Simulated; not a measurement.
# Run report: PtS2, band-structure calculation

PtS2 (C2/m, 3 atoms in the cell), computed with DFT, PBE, plane waves, PAW, no spin polarisation.

The structure was built on a prototype by a generator. The geometry comes from this level: r2scan-rvv10 (a point of a series of strains). It belongs to a series of runs on one base structure; here: uniaxial_x strain -5.4%. Figures and captions count atoms from 1; the log counts them from 0 in places.

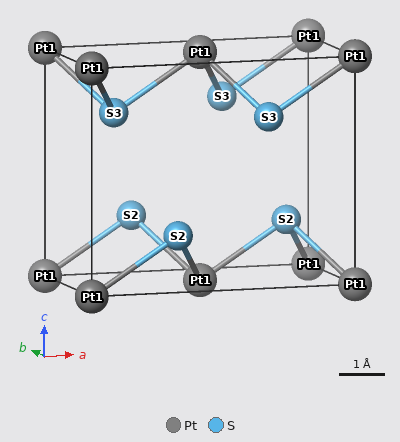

Fig. 1: The structure as given in the input (ball-and-stick view of the cell 2 times as large as that of the calculation, set on its symmetry axes, seen slightly off an axis; atoms are numbered from 1 in the order of the input). Near neighbours in the crystal (not all of them lie inside the picture): Pt has 6 S at 2.36 to 2.39 Å; S has 3 Pt at 2.36 to 2.39 Å.

Results in brief

```json
{"quantity": "outcome", "value": "converged"}
{"quantity": "space group (tolerance 0.01 Å)", "value": "C2/m (12)"}
{"quantity": "electrons treated", "value": "30"}
{"quantity": "free energy", "value": "−14328.0129 eV"}
{"quantity": "Fermi energy", "value": "11.917 eV"}
{"quantity": "band gap", "value": "0.43 eV"}
{"quantity": "pressure", "value": "9.83 GPa"}
{"quantity": "largest force (length of the vector)", "value": "0.129 eV/Å"}
{"quantity": "hardware", "value": "4 threads of an x86-64 CPU, shared host"}
{"quantity": "wall time", "value": "2.1 s (CPU time 7.1 s)"}
{"quantity": "peak memory", "value": "0.61 GiB"}
```

Spin–orbit coupling is left out, which matters for Pt.

Input
```yaml
crystal:
  lattice:
    - [3.3622199912, 0.0, 0.0]
    - [-1.6811099956, 3.0766778587, 0.0]
    - [0.0, 0.0, 5.122711055]
  atoms:
    - { symbol: Pt, position: [0.0, 0.0, 0.0] }
    - { symbol: S, position: [0.3279002915, 0.655800583, 0.2482640008] }
    - { symbol: S, position: [0.6720997085, 0.344199417, 0.7517359992] }
kpoints:
  mp_grid: { grid: [12, 12, 6] }
  band_path:
    path:
      - [0.0, 0.0, 0.0]
      - [0.5, 0.0, 0.0]
      - [0.3333333333, 0.3333333333, 0.0]
      - [0.0, 0.0, 0.5]
      - [0.5, 0.0, 0.5]
      - [0.3333333333, 0.3333333333, 0.5]
      - [0.0, 0.25, 0.3333333333]
      - [0.184896, 0.0, -0.247396]
      - [0.0, 0.278646, 0.309896]
    npoints: 1
hamiltonian:
  xc: pbe
scf:
  occupations: { method: fermi_dirac, width: 0.02 }
  n_extra_bands: 4
output:
  forces: true
  stress: true
  eigenvalues: true
  write_density: true
  write_potential: true
  elf: true
  volumetric_format: npy
```

Run as:
```bash
dft run input.yaml --threads 4 --pin off --max-ram 3686MiB --backend cpu --events-out ev --progress --plain --runs-dir out
```

Output
```
scf.n_extra_bands = 4 over 15 filled bands (N_el = 30.0): the run solves 19 bands
Engine: dft, x86_64-unknown-linux-gnu
Pseudopotentials: kind: paw
Pseudopotential: Pt, paw, valence charge 18, recommended cutoff 420 eV (normal), Pt.paw
Pseudopotential: S, paw, valence charge 6, recommended cutoff 420 eV (normal), S.paw
Functional definition: PBE
  parameter kappa = 0.804
  parameter beta = 0.06672455060314922
  exchange = pbe_x(kappa = kappa, mu = beta*pi^2/3)
  correlation = pbe_c(beta = beta)
Crystal: 3 atoms, lattice volume = 52.992 Å³
Basis set: ecut = 420 eV, 1039 PW (Γ), exchange–correlation on 48×48×72 points (8 copies of the dense FFT grid, shifted against one another)
Bands: 19, of which v1, the nominal top of the filled ones, is band 15 counted from 1 (14 counted from 0)
Symmetry: 4 space group operations
Space group: C2/m (ITA 12), of the structure as read, at distance tolerance 3.8e-5 Å
k-points: 242 of 864
Non-local potential: Pt, projectors of the file, l = 0: 3, l = 1: 2, l = 2: 2, l = 3: 1
Non-local potential: S, projectors of the file, l = 0: 2, l = 1: 2, l = 2: 2
PAW form: soft (Blöchl's): semilocal exchange-correlation on the pseudo side does not see the compensation charge
PAW one-centre angular grid: Pt, 590 points (default); XC on 64 Gauss nodes
PAW one-centre angular grid: S, 110 points (default); XC on 64 Gauss nodes
Initial density: superposition of atomic densities (neutral atoms: chi_scale 0, normalization atom), corrected by the library's trained network
Initial wavefunctions: pseudopotential atomic-orbital guess
Functional: x = pbe(κ = 0.804, μ = 0.2195149727645171), c = pbe(β = 0.06672455060314922)
SCF iter   1: F=—  HF=-14328.012054 eV  |F-HF|=—  |Δ(HF+E_count)|=         —  Δρ=3.32e-3  dr2=3.04e-3  ethr=1.77e-3  ⟨swp⟩=6.0  Hψ=24529  notcnv=0
preconditioner: auto → Resta (q_TF=auto, 2.481 Å⁻¹)  ε∞=6.9  [insulator: Δε(μ)=0.557 eV  Ē_g=9.832 eV  σ=0.020 eV  W_gap=1.00  n_scr=22 (ndim 8)  ℏωp=23.9 eV  f_vac=0.012  D(μ)=0.00/eV (n_scr^D=0)  ε∞_Penn≈6.9]
SCF iter   2: F=—  HF=-14328.012552 eV  |F-HF|=—  |Δ(HF+E_count)|=   4.98e-4  Δρ=1.74e-3  dr2=1.17e-3  ethr=1.01e-5  ⟨swp⟩=2.1  Hψ=10030  notcnv=0
SCF iter   3: F=—  HF=-14328.012817 eV  |F-HF|=—  |Δ(HF+E_count)|=   2.65e-4  Δρ=6.01e-4  dr2=2.24e-4  ethr=3.89e-6  ⟨swp⟩=2.0  Hψ=7549  notcnv=0
SCF iter   4: F=—  HF=-14328.012796 eV  |F-HF|=—  |Δ(HF+E_count)|=   2.07e-5  Δρ=1.75e-4  dr2=1.19e-5  ethr=7.46e-7  ⟨swp⟩=2.9  Hψ=7504  notcnv=0
SCF iter   5: F=—  HF=-14328.012879 eV  |F-HF|=—  |Δ(HF+E_count)|=   8.26e-5  Δρ=5.36e-5  dr2=1.92e-6  ethr=3.96e-8  ⟨swp⟩=2.0  Hψ=6548  notcnv=0
SCF iter   6: F=—  HF=-14328.012881 eV  |F-HF|=—  |Δ(HF+E_count)|=   2.28e-6  Δρ=1.69e-5  dr2=2.11e-7  ethr=6.41e-9  ⟨swp⟩=2.0  Hψ=7205  notcnv=0
SCF iter   7: F=-14328.012881 eV  HF=-14328.012881 eV  |F-HF|=7.04e-9  |Δ(HF+E_count)|=   1.45e-7  Δρ=2.78e-6  dr2=4.08e-9  ethr=3.33e-10  ⟨swp⟩=9.9  Hψ=33483  notcnv=0
SCF 1 converged in 7 iterations: F = -14328.012881 eV  dr2 = 4.08e-9
  greatest PAW one-centre occupation: 1.000 electrons in one spin orbital (limit 2), on the Pt atom at site 0 (counted from 0), in its partial waves of l = 0
NSCF: frozen V_eff on 9 k-points
SCF converged after 7 iterations
Free energy (F): -14328.012881 eV
Harris-Foulkes:  -14328.012881 eV  (|F-HF|=7.04e-9)
Internal energy: -14328.012881 eV  (E = F + TS)
E sigma→0 (E₀):  -14328.012881 eV
Fermi energy:    11.917081 eV
--- Per-component energies (eV) ---
  E_band       = -300.652035
  E_kinetic    = 853.696649
  E_local      = -3031.621621  (includes V_loc(G=0)·N_el)
  E_nonlocal   = 255.506692
  E_hartree    = 1199.649147
  E_xc         = -457.319676
  E_vxc        = -479.555847  (∫ρ·V_xc dr)
  E_paw        = -10654.112307  (= ΣΔE_a)
  E_vpaw       = -297.974537  (= ΣTr[D̂ρ^β])
  E_aug_tail   = 0.000189  (compensation charges beyond the density's cutoff)
  E_ewald      = -2493.811953
  E_smearing   = -0.000000  (= −TS)
  E_closure    = 0.000000  (closes the sum)
  Σ components = -14328.012881   (vs F -14328.012881, Δ=0.00e0)
--- Forces (eV/Å), atoms counted from 1 ---
  atom   1  Pt     0.00000000     0.00000000     0.00000000
  atom   2  S      0.00000000    -0.03000295     0.12543541
  atom   3  S      0.00000000     0.03000295    -0.12543541
  max |Σ_I F_I| component: 0.00e0 eV/Å
--- Stress (GPa, compression-positive) ---
       16.127440      -0.000000      -0.000000
       -0.000000       8.458814      -1.190805
       -0.000000      -1.190805       4.892734
  P = ⅓ Tr σ = 9.8263 GPa (98.263 kbar)
--- Band table (eV; the first three rows and the last of 242) ---
  k-point 0: bands = ["-87.8872", "-42.1359", "-42.0776", "-42.0665", "-3.8952", "-1.0024", "4.2685", "4.9083", "5.1385", "7.5398", "7.8379", "9.2781", "10.3893", "10.8672", "11.5694", "13.6762", "13.6943", "16.3646", "17.3397"]
  k-point 1: bands = ["-87.8872", "-42.1359", "-42.0776", "-42.0665", "-3.8099", "-1.2249", "4.5984", "4.9148", "5.1452", "7.5338", "7.8332", "9.1933", "10.3379", "10.7789", "11.2271", "13.8065", "13.8560", "16.4954", "17.8018"]
  k-point 2: bands = ["-87.8872", "-42.1359", "-42.0776", "-42.0665", "-3.5994", "-1.6764", "4.9227", "5.1589", "5.3248", "7.5229", "7.8242", "8.8879", "10.2388", "10.6196", "10.6586", "14.0837", "14.1759", "16.8734", "18.6068"]
  k-point 241: bands = ["-87.8864", "-42.1443", "-42.0985", "-42.0754", "-1.7459", "-1.6356", "4.5835", "4.9626", "6.2079", "6.4193", "7.0668", "8.5909", "8.9773", "9.2842", "9.9894", "13.2424", "13.8819", "17.8841", "18.6282"]
```

File bands.tsv
```
# k_distance	band_0	band_1	band_2	band_3	band_4	band_5	band_6	band_7	band_8	band_9	band_10	band_11	band_12	band_13	band_14	band_15	band_16	band_17	band_18
# fermi_ev = 11.917081
# lock_threshold_ev = 1e-6
# [0, 0, 0] at k_distance = 0.000000
# [0.5, 0, 0] at k_distance = 1.064766
# [0.3333333333, 0.3333333333, 0] at k_distance = 1.662820
# [0, 0, 0.5] at k_distance = 3.006982
# [0.5, 0, 0.5] at k_distance = 4.071748
# [0.3333333333, 0.3333333333, 0.5] at k_distance = 4.669802
# [0, 0.25, 0.3333333333] at k_distance = 5.500752
# [0.184896, 0, -0.247396] at k_distance = 6.355307
# [0, 0.278646, 0.309896] at k_distance = 7.210412
# levels_relative_to = fermi_ev
# free_energy_ev = -14328.012881
# largest_residual_norms_ev = 8.085e-4 1.013e-3 9.676e-4 1.014e-3 8.152e-4 1.002e-3 1.625e-3 1.578e-3 1.630e-3 1.385e-3 1.392e-3 1.456e-3 1.634e-3 1.513e-3 1.466e-3 6.089e-4 7.476e-4 1.096e-3 1.369e-3
0.000000	-99.804269	-54.052999	-53.994685	-53.983573	-15.812299	-12.919439	-7.648558	-7.008778	-6.778619	-4.377268	-4.079229	-2.638944	-1.527798	-1.049844	-0.347709	1.759141	1.777248	4.447557	5.422622
1.064766	-99.803480	-54.062538	-54.014726	-53.992075	-13.822180	-13.417794	-7.876404	-6.437739	-5.782835	-4.752365	-3.753504	-3.527911	-3.466570	-3.272449	-2.603999	1.205643	2.347313	5.189007	5.798734
1.662820	-99.803483	-54.068062	-54.009738	-53.992853	-13.621237	-13.408616	-7.058621	-6.692123	-6.649217	-5.147836	-4.809779	-3.753756	-3.276314	-1.764183	-1.480304	0.324210	0.534859	4.512383	8.166914
3.006982	-99.804266	-54.052989	-53.994686	-53.983562	-15.376258	-13.841437	-6.988074	-6.751317	-6.157351	-4.398158	-4.097189	-3.309220	-1.726291	-1.476472	-1.370482	2.317013	2.420430	5.209724	7.022624
4.071748	-99.803475	-54.062533	-54.014717	-53.992085	-13.944809	-13.188741	-8.082280	-6.569360	-5.968070	-5.448595	-3.666301	-3.414056	-3.062768	-2.762282	-1.851829	1.299321	2.276385	4.525920	4.758757
4.669802	-99.803479	-54.068064	-54.009742	-53.992877	-13.560478	-13.455023	-6.853724	-6.817559	-6.544837	-4.861317	-4.699179	-4.319736	-3.710995	-2.281956	-2.237112	1.775972	1.934091	6.834377	7.215199
5.500752	-99.804012	-54.064402	-53.994833	-53.986500	-14.828461	-13.546748	-7.307246	-6.436728	-6.080990	-5.547393	-4.271428	-3.629473	-1.753118	-1.136172	-0.679252	0.268516	1.272905	5.044039	6.457716
6.355307	-99.804031	-54.055490	-53.994773	-53.992495	-15.176570	-13.376348	-7.237978	-6.729974	-6.152388	-5.062346	-4.521836	-3.215223	-1.999309	-1.273174	-0.230430	0.946782	1.274346	5.316745	6.493866
7.210412	-99.803968	-54.066513	-53.994788	-53.987022	-14.722769	-13.489010	-7.344312	-6.392432	-6.247373	-5.510144	-4.230297	-3.710128	-1.809856	-1.280201	-0.756052	0.204563	1.285992	4.901060	6.268290
```

File rho_z.tsv
```
# z_ang	rho[e/angstrom^3]
# format = dft-planar-average/11
# lattice	3.362219991	0.000000000	0.000000000
# lattice	-1.681109996	3.076677859	0.000000000
# lattice	0.000000000	0.000000000	5.122711055
# sites	3
# site	78	0.000000000	0.000000000	0.000000000
# site	16	0.000000000	2.017687133	1.271784741
# site	16	1.681109996	1.058990725	3.850926314
0.000000	1.611353e0
0.142298	1.532869e0
0.284595	1.335810e0
0.426893	1.092760e0
0.569190	8.620527e-1
0.711488	6.831400e-1
0.853785	5.692032e-1
0.996083	4.987430e-1
1.138380	4.447809e-1
1.280678	4.037341e-1
1.422975	3.769896e-1
1.565273	3.549760e-1
1.707570	3.228285e-1
1.849868	2.737332e-1
1.992165	2.150489e-1
2.134463	1.602087e-1
2.276760	1.191861e-1
2.419058	9.497178e-2
2.561356	8.711815e-2
2.703653	9.497178e-2
2.845951	1.191861e-1
2.988248	1.602087e-1
3.130546	2.150489e-1
3.272843	2.737332e-1
3.415141	3.228285e-1
3.557438	3.549760e-1
3.699736	3.769896e-1
3.842033	4.037341e-1
3.984331	4.447809e-1
4.126628	4.987430e-1
4.268926	5.692032e-1
4.411223	6.831400e-1
4.553521	8.620527e-1
4.695818	1.092760e0
4.838116	1.335810e0
4.980414	1.532869e0
```

File v_z.tsv
```
# z_ang	v_es[eV]	v_tot[eV]
# format = dft-planar-average/11
# xc	pbe
# density_cutoff_ev	1680
# datasets	Pt=:simpson_from_first_knot:soft	S=:simpson_from_first_knot:soft
# lattice	3.362219991	0.000000000	0.000000000
# lattice	-1.681109996	3.076677859	0.000000000
# lattice	0.000000000	0.000000000	5.122711055
# sites	3
# site	78	0.000000000	0.000000000	0.000000000
# site	16	0.000000000	2.017687133	1.271784741
# site	16	1.681109996	1.058990725	3.850926314
0.000000	-4.017128e0	-1.844294e1
0.142298	-3.619428e0	-1.796172e1
0.284595	-2.475118e0	-1.658125e1
0.426893	-8.716781e-1	-1.462413e1
0.569190	6.924451e-1	-1.264466e1
0.711488	1.958623e0	-1.095079e1
0.853785	2.942123e0	-9.645390e0
0.996083	3.622083e0	-8.789136e0
1.138380	4.106121e0	-8.130288e0
1.280678	4.608995e0	-7.306245e0
1.422975	5.248692e0	-6.127363e0
1.565273	6.206380e0	-4.445987e0
1.707570	7.723612e0	-2.154885e0
1.849868	9.827611e0	6.583727e-1
1.992165	1.204342e1	3.576695e0
2.134463	1.374289e1	5.982215e0
2.276760	1.474229e1	7.579338e0
2.419058	1.525633e1	8.476714e0
2.561356	1.541897e1	8.762527e0
2.703653	1.525633e1	8.476714e0
2.845951	1.474229e1	7.579338e0
2.988248	1.374289e1	5.982215e0
3.130546	1.204342e1	3.576695e0
3.272843	9.827611e0	6.583727e-1
3.415141	7.723612e0	-2.154885e0
3.557438	6.206380e0	-4.445987e0
3.699736	5.248692e0	-6.127363e0
3.842033	4.608995e0	-7.306245e0
3.984331	4.106121e0	-8.130288e0
4.126628	3.622083e0	-8.789136e0
4.268926	2.942123e0	-9.645390e0
4.411223	1.958623e0	-1.095079e1
4.553521	6.924451e-1	-1.264466e1
4.695818	-8.716781e-1	-1.462413e1
4.838116	-2.475118e0	-1.658125e1
4.980414	-3.619428e0	-1.796172e1
```

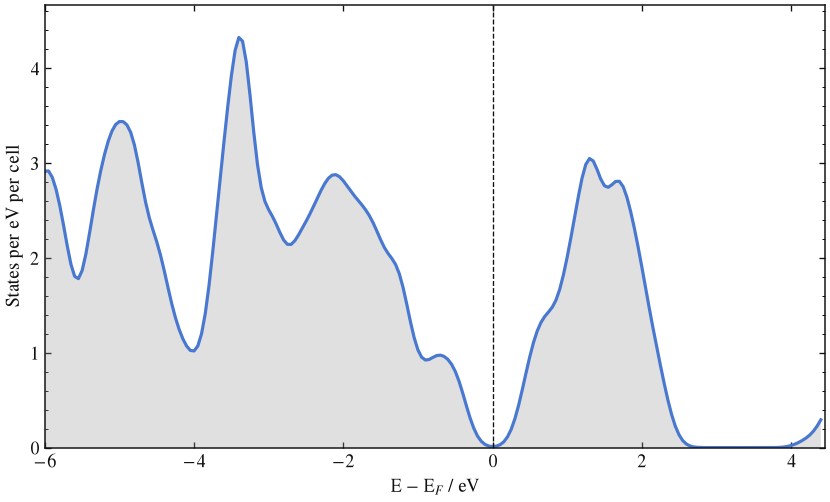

Fig. 2: Density of states (the curve is built from the levels of the k mesh with Gaussians 0.3 eV wide, which also blur the band edges), with energies from the Fermi level. Small ripples come from the finite k-point mesh.

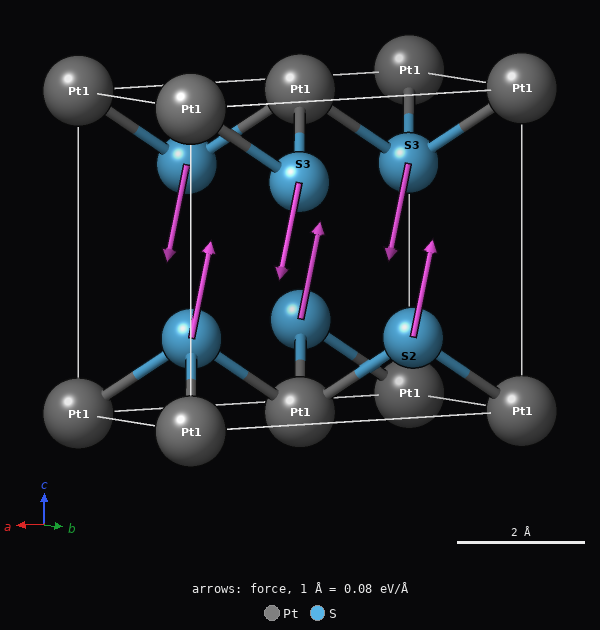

Fig. 3: Forces on the atoms as pink arrows (ball-and-stick view of the cell 2 times as large as that of the calculation, set on its symmetry axes, seen at an oblique angle; atoms are numbered from 1 in the order of the input). The largest act on S2, S3 (0.13 eV/Å). The geometry is not a stationary point of this energy.

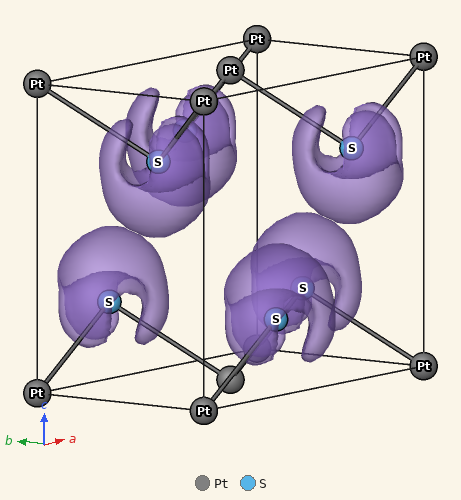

Fig. 4: Isosurface of the electron localisation function at 0.8 (purple), seen at an oblique angle. Core shells and regions of very low density are left out. Sticks mark near contacts. The outline is the cell set on symmetry axes. Values along some short contacts: Pt–S (2.36 Å): the ELF is about 0.45 at the midpoint. In a PAW calculation such maps are meaningful between the atoms, not at the nuclei.

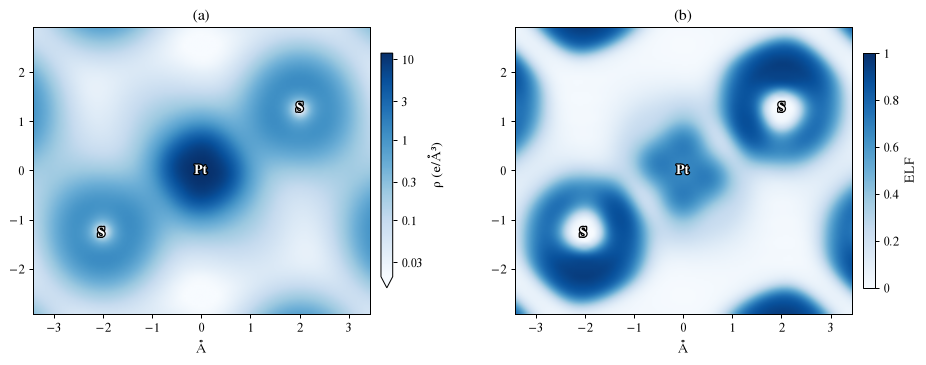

Fig. 5: (a) valence pseudo-density; (b) ELF on the (010) plane of the conventional cell. The section cuts through Pt and S sites. Pt–S (2.39 Å): ρ is about 0.68 e/Å³ halfway; the ELF is about 0.45 at the midpoint. Away from the nuclei the density in this plane falls to 0.02 e/Å³ at its lowest. The strong features right at Pt lie inside the PAW spheres (semicore, d or f shells) and say nothing about bonding.
